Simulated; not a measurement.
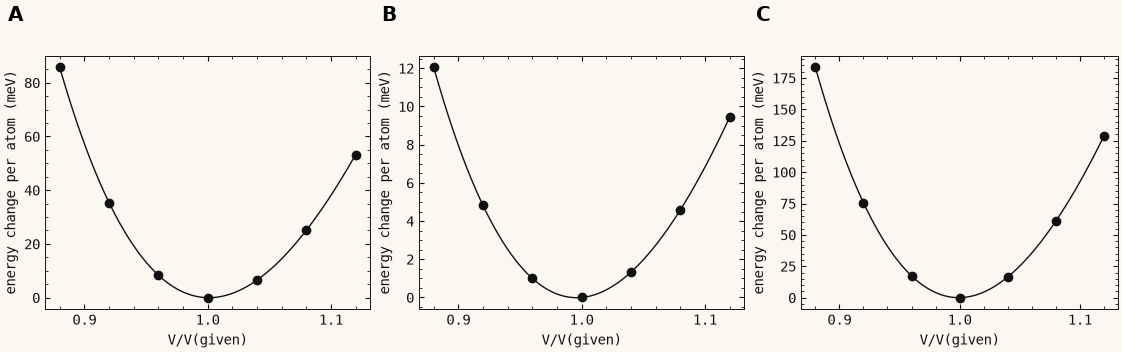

Each panel shows the energy change per atom against V/V(given) for one of these solids: As, P6/mmm (No. 191), 19.5 Å³/atom; Rb, Fm-3m (No. 225), 99.7 Å³/atom; Ta, P6/mmm (No. 191), 18.9 Å³/atom.

Calculation: plane-wave DFT, scalar-relativistic PAW made under PBE with cores redone for the functional, no dispersion; the given relaxed cell is scaled uniformly, energy at zero smearing counts from the unscaled cell, pressure at the given Fermi-Dirac smearing is positive in compression. Level: revPBE, no spin polarisation.

Question: Which panel belongs to which solid?

Answer: A is As (energy change per atom from 0.00 meV to 85.74 meV, V0 19.51 Å³/atom, B0 76.1 GPa); B is Rb (energy change per atom from 0.00 meV to 12.05 meV, V0 99.31 Å³/atom, B0 2.37 GPa); C is Ta (energy change per atom from 0 meV to 184 meV, V0 18.88 Å³/atom, B0 179 GPa).

Timing: 21 timed runs behind this (revPBE equation of state) took 0.78 to 6.5 s of wall time each (median 2.4 s), on 2 threads (processor not recorded). The program was a development build.
